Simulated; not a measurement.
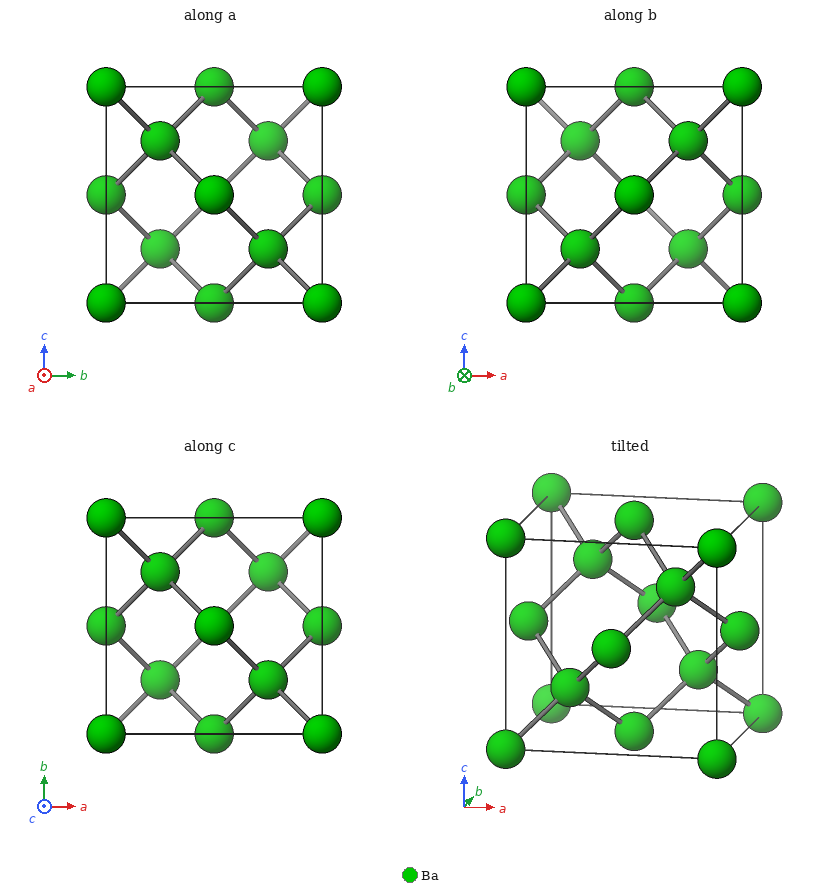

This ball-and-stick model is shown along the a axis, along the b axis, along the c axis and slightly off an axis. One conventional unit cell is framed, with atoms on its boundary repeated.

Lattice parameters: a = 7.268 Å, b = 7.268 Å, c = 7.268 Å, α = 90.00°, β = 90.00°, γ = 90.00°. Put a along x and b in the xy plane.

Give the atomic positions as a POSCAR file.

```
Ba
1.0
     7.268    0.000    0.000
     0.000    7.268    0.000
     0.000    0.000    7.268
Ba
8
Direct
  0.7500 0.7500 0.2500
  0.0000 0.5000 0.5000
  0.7500 0.2500 0.7500
  0.0000 0.0000 0.0000
  0.2500 0.7500 0.7500
  0.5000 0.5000 0.0000
  0.2500 0.2500 0.2500
  0.5000 0.0000 0.5000
```

The initial geometry was a structure type filled with this element by a generator (whether the element takes this form wasn't checked). Earlier steps of the study may have refined or changed the cell and positions. It was run through an electronic-structure code as a DFT input.

Run time: the r2SCAN equation of state behind this (2 atoms in its input) took 13 s of wall time on one thread of Intel Xeon Platinum 8259CL (Skylake/Cascade Lake). The host was shared with other jobs. The program was a development build.
